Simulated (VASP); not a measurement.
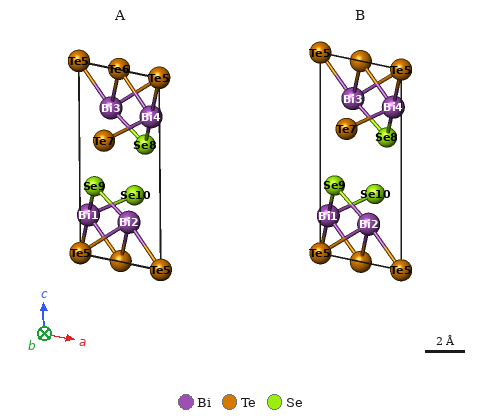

Two geometries of crystalline Bi4Te3Se3 (a generated structure, set up in Cm), drawn at one scale. One is the start of a relaxation, the other its converged end. Style: ball-and-stick. Shown: the cell of the calculation, along the b axis.

Level of theory: Kohn-Sham DFT of a periodic cell, PBEsol, VASP PAW PBE potentials, recommended (VASP). Set-up: plane-wave cutoff 600 eV; k-point mesh 3 × 2 × 3; occupations gaussian; smearing width 0.02 eV; no spin polarisation.

Which geometry has the lower energy?

Structure A is the relaxed one. The run lets cell and atoms move. After 35 geometry steps the energy has fallen by 35.9 meV per atom. Largest force component: 0.95 eV/Å at the start, 0.0095 eV/Å at the end. The pressure goes from −1.62 to −0.01 GPa. The atom that moves furthest relative to the cell is Te7 (0.33 Å roughly along [−1 0 −2]). Largest moves by element: Te 0.33 Å, Bi 0.20 Å, Se 0.13 Å. The drawn cell changes as follows: a 4.321 → 4.301 Å (−0.5 %), b 7.485 → 7.348 Å (−1.8 %), c 10.583 → 10.141 Å (−4.2 %), α 96.8° → 97.3°, β 101.8° → 102.2°; the volume changes by −6.7 %. Some distances before and after: Te7–Se10 3.922 → 3.478 Å, Bi4–Se8 2.975 → 2.843 Å, Bi1–Se10 2.975 → 2.884 Å, Bi1–Se9 2.975 → 2.887 Å. Bond angles that change, for instance: Te6–Bi2–Se10 174.2° → 170.1°, Te5–Bi2–Se9 174.2° → 170.5°, Bi2–Te6–Bi4 95.2° → 98.8°. The space group stays Cm (No. 8). It ran on 1 thread of Intel(R) Xeon(R) 6975P-C (Granite Rapids), with other jobs on the host.

Run time: the PBEsol cell relaxation behind this (10 atoms in its input) took 52 min (wall time) on one MPI rank of Intel Xeon 6975P-C (Granite Rapids). Launch command: `mpirun -np 1 vasp_std > vasp.out`. The machine was shared with other jobs, which can slow a run.
